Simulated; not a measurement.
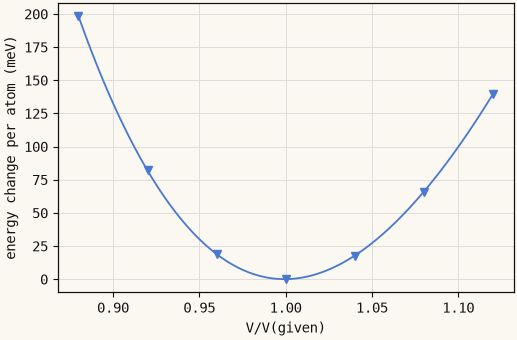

The plot gives the computed energy change per atom against V/V(given).

Method: plane-wave DFT, scalar-relativistic PAW made under PBE with cores redone for the functional, no dispersion; the given relaxed cell is scaled uniformly, energy at zero smearing counts from the unscaled cell, pressure at the given Fermi-Dirac smearing is positive in compression. Level: PBEsol, no spin polarisation.

Q: For which of these solids was it computed?
A. Rb, P6_3/mmc (No. 194), 87.1 Å³/atom
B. Cd, P6/mmm (No. 191), 21.6 Å³/atom
C. Te, P6/mmm (No. 191), 27.5 Å³/atom
D. Ta, P6_3/mmc (No. 194), 18.2 Å³/atom

A: D, Ta: energy change per atom from 0 meV to 198 meV, V0 18.16 Å³/atom, B0 202 GPa. The others give: Te, energy change per atom from 0.00 meV to 95.16 meV, V0 27.4 Å³/atom, B0 63.5 GPa; Cd, energy change per atom from 0.00 meV to 67.86 meV, V0 21.58 Å³/atom, B0 52.6 GPa; Rb, energy change per atom from 0.00 meV to 13.14 meV, V0 86.78 Å³/atom, B0 2.93 GPa.

Cost: 28 timed runs behind this (PBEsol equation of state; inputs of 2 to 4 atoms) took 1.4 to 5.2 s of wall time each (median 2.8 s), on 2 threads of Intel Xeon Platinum 8488C (Sapphire Rapids), where recorded. Some hosts were shared with other jobs. The program was a development build.
